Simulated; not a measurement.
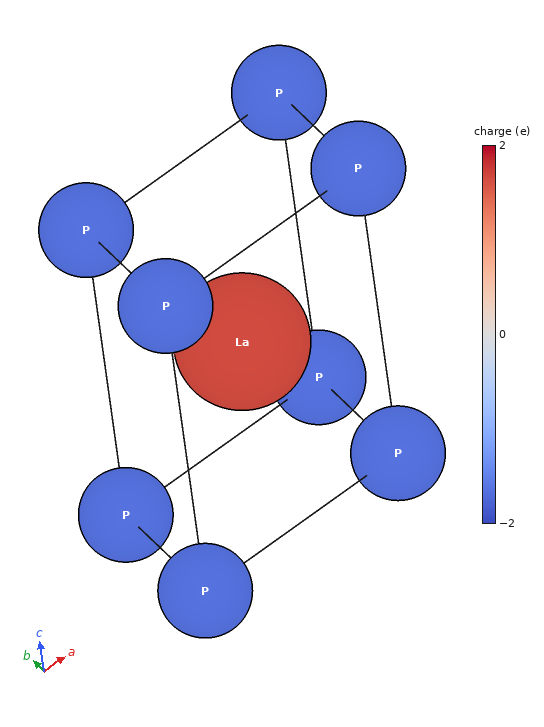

Spheres-only representation of a periodic structure, projected slightly off an axis. Thin lines show the simulation cell, with boundary atoms drawn in all their periodic places. The atoms of this LaP cell are coloured by their Bader charge.

The numbers come from an electronic-structure code, DFT, PAW plane waves, PBE0, using plane waves to 420 eV, the zone sampled with 3×3×3 points, cold smearing of 0.015 eV, no spin polarisation.

### What do the colours say about charge transfer?

Most positive: La; most negative: P. Charges: about La +1.7 e; P -1.7 e.

The geometry is that of a generated cell, made by putting these elements into a known structure type (the compound may or may not exist in this form), without relaxation. The program was used for an electronic-structure calculation on it.

At this level of theory the cell isn't at rest (compressed, at 10 GPa), so its distances can differ from those at equilibrium, the more so the softer the solid.

The run behind this (2 atoms in its input) needed 9.3 s of wall time on 2 threads (processor not recorded). The program was a development build.
